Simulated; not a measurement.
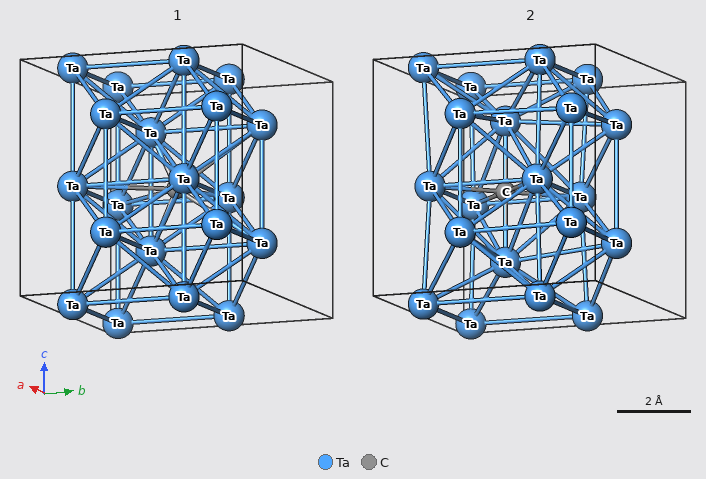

Two geometries of a defect cell of composition Ta16C, drawn at one scale. One is the start of a relaxation, the other its converged end. A ball-and-stick model of the cell of the calculation (origin shifted), seen from a free direction.

Theory: DFT PBE, scalar-relativistic, plane waves, PAW. Set-up: plane-wave cutoff 420 eV; k-point mesh 3 × 3 × 3; occupations fermi dirac; smearing width 0.15 eV; no spin polarisation; atoms relaxed in a fixed cell; force threshold 0.03 eV/Å; at most 60 steps.

**Which geometry has the lower energy?**

Structure 2 is the relaxed one. It is an interstitial C in bcc Ta. The run was meant to prepare an end point of a later path (interstitial hop) calculation, from a guessed geometry; whether the relaxed structure still is that end point isn't judged here. After 7 geometry steps the energy has fallen by 3.398 eV per cell of the calculation. Largest force component: 7.2 eV/Å at the start, 0.0054 eV/Å at the end. The largest move is that of the C atom, 0.74 Å along −b. By element the largest moves are C 0.74 Å, Ta 0.32 Å. The cell doesn't change. Near-neighbour distances that change, for instance: C–Ta 2.977 → 2.259 Å, C–Ta 3.008 → 3.703 Å, C–Ta 3.035 → 3.703 Å, C–Ta 2.916 → 2.259 Å. Among the angles between lasting bonds that change: Ta–C–Ta 129.3° → 179.9°, Ta–C–Ta 124.4° → 90.0°, Ta–C–Ta 150.3° → 180.0°. The run took 53 s on 4 threads of AMD EPYC 9R14 (Zen 4), on a shared host, peak memory 1.2 GiB.

Limits of the set-up: the periodic images lie only 6.6 Å apart, so the values are limited by the cell's size.
